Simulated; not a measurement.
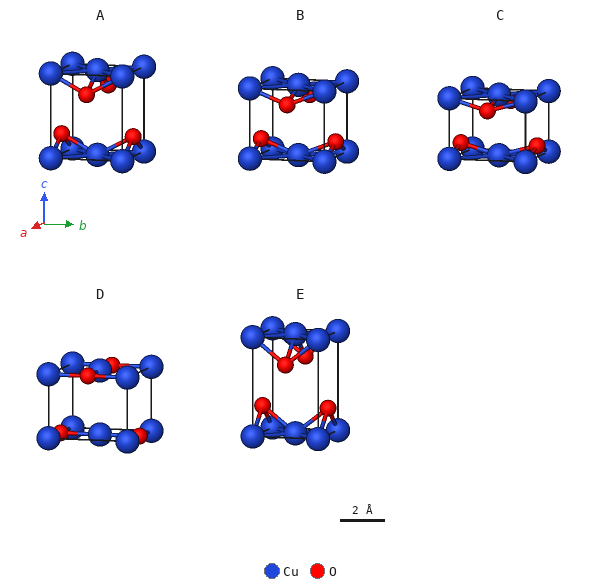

5 geometries from one relaxation of a crystal of CuO (a generated structure, set up in P4/nmm), in shuffled order. The picture is a ball-and-stick view of the cell of the calculation, seen slightly off an axis.

The run lets cell and atoms move.

All numbers below come from Kohn-Sham DFT of a periodic cell, PBEsol with D3(BJ), built-in PAW. (plane-wave cutoff 420 eV; k-point mesh 8 × 8 × 6; occupations fermi-dirac; smearing width 0.05 eV; no spin polarisation; cell and atoms relaxed; force threshold 0.01 eV/Å; at most 40 steps)

Put them in the order of the run, from the start to the converged end.

Answer. E, A, B, C, D. They are steps 0, 3, 6, 8, 24, at +686 meV per atom, +360 meV per atom, +234 meV per atom, +156 meV per atom relative to the last. The largest moves relative to the cell, 0.80 Å, are those of O atoms. Cu stays in place. The drawn cell changes as follows: a = b 3.175 → 3.826 Å (+20.5 %), c 4.650 → 2.996 Å (−35.6 %); the volume changes by −6.5 %. Near-neighbour distances that change, for instance: Cu–Cu 2.245 → 2.705 Å, Cu–O 2.015 → 1.913 Å. Among the angles between lasting bonds that change: O–Cu–O 104.0° → 180.0°, Cu–O–Cu 104.0° → 180.0°, O–Cu–O 112.3° → 90.0°. The space group (tolerance 0.01 Å) goes from P4/nmm (No. 129) to P4/mmm (No. 123). Over 20 accepted moves (24 points after the start) the energy falls by 686 meV per atom. The largest force component goes from 1.3 to under 0.0001 eV/Å. The pressure goes from 6.98 to 0.00 GPa. The line search rejected the trial step at point 12 of the run, counted from 0. At 3 points the geometry stayed and the basis and grid were re-selected for the new cell (energy shift of 77.2 meV per atom at most each time).

The PBEsol+D3(BJ) cell relaxation behind this (4 atoms in its input) needed 77 s of wall time on 2 threads of Arm Neoverse V1, with a peak memory of 0.38 GiB. Launch command: `dft run input.yaml --threads 2 --pin off --max-ram 5632MiB --backend cpu --events-out ev --progress --plain --runs-dir out`. The host was shared with other jobs. The program was a development build.
